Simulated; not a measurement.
System: cubic perovskite-type NbAgO3, space group Pm-3m, 5 atoms in the cell, relaxed with r2SCAN.

```
Ag Nb O
1.0
     3.96146    0.00000    0.00000
     0.00000    3.96146    0.00000
     0.00000    0.00000    3.96146
Ag Nb O
1 1 3
Direct
  0.00000 0.00000 0.00000
  0.50000 0.50000 0.50000
  0.50000 0.50000 0.00000
  0.50000 0.00000 0.50000
  0.00000 0.50000 0.50000
```

Level of theory: PBE, built-in PAW set, no spin polarisation, no spin-orbit coupling, 6×6×6 k mesh, 420 eV cutoff, Fermi-Dirac smearing of 0.02 eV.

What will the density of states look like?

There is a gap; over the k points computed it is 1.45 eV (indirect; the smallest direct gap on the k mesh is 1.64 eV). Within the window shown, the tallest peak of the filled states lies 1.5 eV under the valence-band top, at about 8.9 states per eV and cell.

LDA, GGA and most meta-GGA functionals understate gaps. The cell is at 5 GPa in this functional. The cell was built by a generator and needn't be a form met in nature.

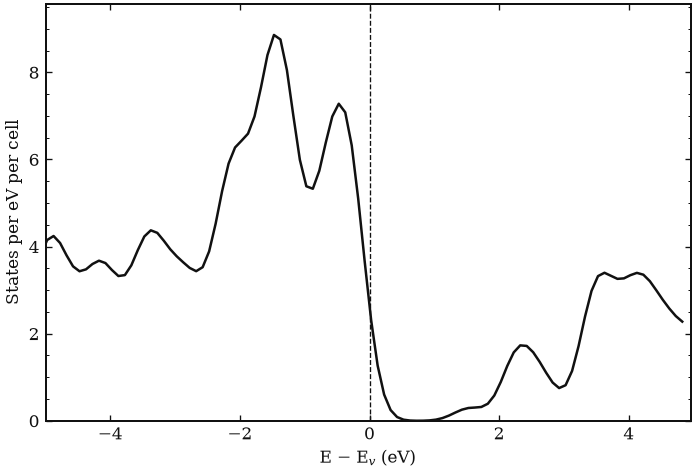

Density of states. Energies are counted from the top of the valence band. The DOS curve is built from the levels of the k mesh with Gaussians 0.55 eV wide, which also blur the band edges; ripples of that width can come from the mesh.

Timing: the PBE band structure behind this (5 atoms in its input) took 1.9 s of wall time on 2 threads of AMD EPYC 7R13 (Zen 3). Command: `dft run input.yaml --threads 2 --pin off --max-ram 20275MiB --backend cpu --events-out ev --progress --plain --runs-dir out`. The host was shared, and the program was a development build.
